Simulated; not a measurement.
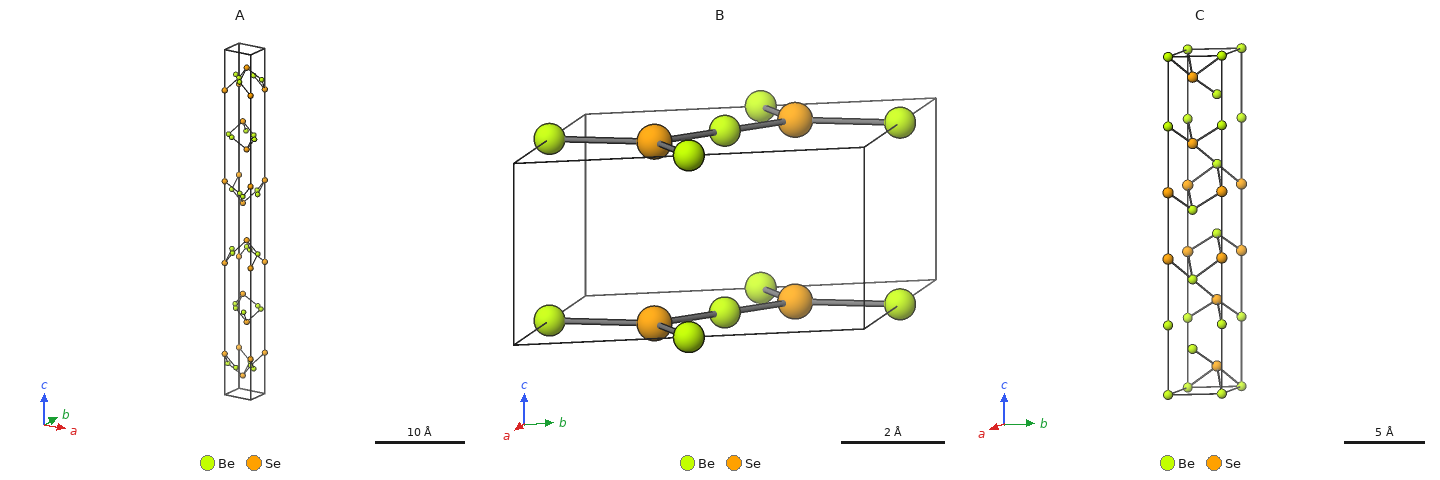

Three structures of Be3Se2, each relaxed to rest (conventional cells in solid outline, small ones repeated, each panel with its own scale). Method: DFT PBE, scalar-relativistic, plane waves, PAW, without spin polarisation.

**What are the structures shown?**

A: 30 atoms a cell on a rhombohedral (trigonal R) lattice, R-3c; B: 5 atoms a cell on a primitive hexagonal lattice, P6/mmm; C: 15 atoms a cell on a rhombohedral (trigonal R) lattice, R-3m.

**Rank them by energy, lowest first.**

A, then C (+323 meV/atom) and B (+971 meV/atom), energies at zero smearing.

**Collect the results in a table.**

| panel | structure | E − E(lowest) (meV/atom) | volume (Å³/atom) | gap (eV) |
| --- | --- | --- | --- | --- |
| A | R-3c | 0 | 23.9 | 1.50 |
| C | R-3m | 323 | 14.4 | metal |
| B | P6/mmm | 971 | 31.9 | metal |

Some of these may be structure types tried for this composition rather than known phases, and the most stable form need not be among them. Gaps are taken on the k-mesh, the band path or extra points of each run.

Wall time of the runs: PBE single point (5 atoms), 55 s; PBE cell relaxation (2 runs, 5 to 10 atoms), 92 s to 2.4 min each. They ran on one thread of Arm Neoverse V1 or Intel Xeon 6975P-C (Granite Rapids). This isn't a like-for-like benchmark. The hosts were shared, and the program was a development build.
